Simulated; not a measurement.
Consider Al.

```
Al
1.0
     2.77128    0.00000    0.00000
     0.00000    2.77128    0.00000
     0.00000    0.00000    2.77128
Al
1
Direct
  0.00000 0.00000 0.00000
```

Space group Pm-3m; set up as Al, simple cubic; a generated structure, not necessarily the stable one; changed on purpose from its base cell (volume × 1.04); computed pressure about −2 GPa in this cell; computed without spin polarisation.

These are results of an electronic-structure code, DFT, revPBE, plane waves (420 eV) with PAW, scalar-relativistic, not measurements.

Question: What can the converged valence pseudo-density and electron localisation function tell about the bonding?

Answer: Al–Al (2.77 Å): the density is about 0.21 e/Å³ at the midpoint; the ELF peaks at about 0.80 between the atoms.

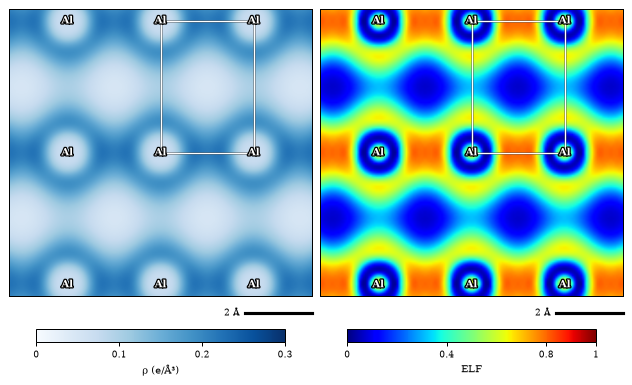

Computed valence pseudo-density and electron localisation function on the (110) plane of the conventional cell, in this order. 

Cost: the revPBE equation of state behind this took 0.73 s of wall time on 2 threads of Arm Neoverse V1. The host was shared, so the time is rough. The program was a development build.
